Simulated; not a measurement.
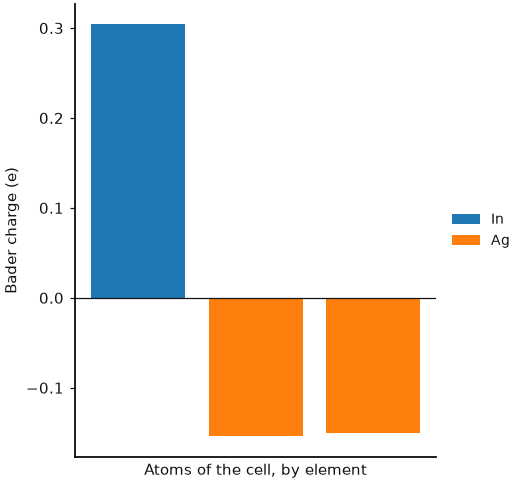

Bader charges of the atoms (positive: electrons lost).

System: InAg2 (defect cell), 3 atoms in the cell.

```yaml
crystal:
  lattice:
    - [-0.06255, 3.50199, 3.55485]
    - [3.38604, 0.08520, 3.40711]
    - [3.56310, 3.53131, -0.09186]
  atoms:
    - { symbol: In, position: [0.99302, 0.03457, 0.99679] }
    - { symbol: Ag, position: [0.23522, 0.26563, 0.20196] }
    - { symbol: Ag, position: [0.68507, 0.77668, 0.75363] }
```

DFT with r2SCAN, PAW plane waves, no spin polarisation, 5×5×4 k mesh, Fermi-Dirac smearing of 0.1 eV.

> Which way does charge flow, and how much?

The Bader charges are In +0.30 e and Ag −0.15 e. Electrons move from In to Ag, 0.3 e a cell.

The atoms aren't at rest in this cell (largest force 0.7 eV/Å), so the relaxed material can differ.

The run behind this (3 atoms in its input) took 54 s of wall time on 2 threads (processor not recorded). The program was a development build.
